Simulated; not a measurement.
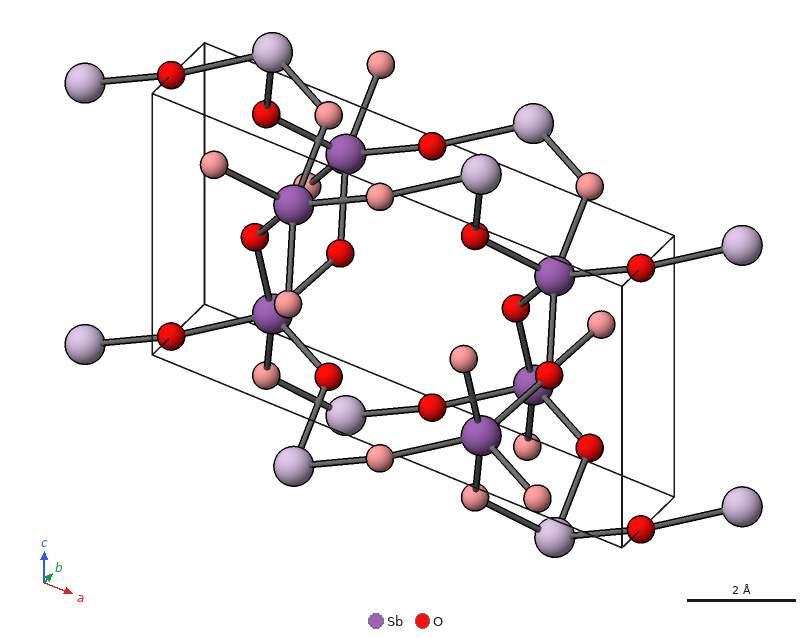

Crystal structure, ball-and-stick style, seen slightly off an axis. The wireframe shows the conventional unit cell. Every bond is drawn to its end, so some atoms lie outside the box, in fainter colours. Cell: a = 9.49 Å, b = 4.89 Å, c = 4.95 Å, α = 90.00°, β = 110.34°, γ = 90.00°.

It derives from a structure type filled with these elements by a generator (whether the compound takes this form wasn't checked). Earlier steps of the study may have refined or changed the cell and positions. It was run through an electronic-structure code as a DFT input.

Question: What is this?

Answer: The stoichiometry is Sb2O5. The structure has C2 (No. 5) symmetry and a base-centred monoclinic lattice. In the cell are 4 Sb, 10 O, which makes 2 formula units. The Sb atoms are each bonded to five O at about 1.9 to 2.0 Å. Each O is bonded to two Sb in a bent arrangement at about 1.9 to 2.0 Å. The bonds build a three-dimensional framework.

Run with DFT PBE, scalar-relativistic, plane waves, PAW and these settings: wavefunction cutoff 420 eV, k-points about 0.24 Å⁻¹ apart, Gaussian smearing of 0.02 eV, no spin polarisation.

Question: Classify it as metallic or gapped, with the value.

Answer: A semiconductor at this level, with a gap of 1.10 eV, indirect.

Question: Predict the Bader charges.

Answer: Sb +2.87 e; O -1.16 to -1.11 e.

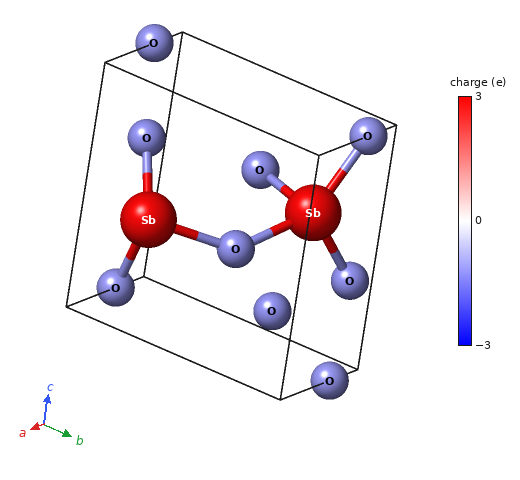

The atoms coloured by those charges. The run's cell of 7 atoms is drawn in a reduced setting, so axes and origin can differ from the first picture.

Question: Is the structure in equilibrium?

Answer: Yes. The largest force is 0.01 eV/Å. The pressure is 0.0 GPa, close to zero.

The PBE single point behind this (7 atoms in its input) took 4.1 min (wall time) on one thread of Arm Neoverse V1, with a peak memory of 0.77 GiB. The command was `dft run input.yaml --threads 1 --pin off --max-ram 2560MiB --backend cpu --events-out ev --progress --plain --runs-dir out`. The host was shared, so the time is rough. The program was a development build.
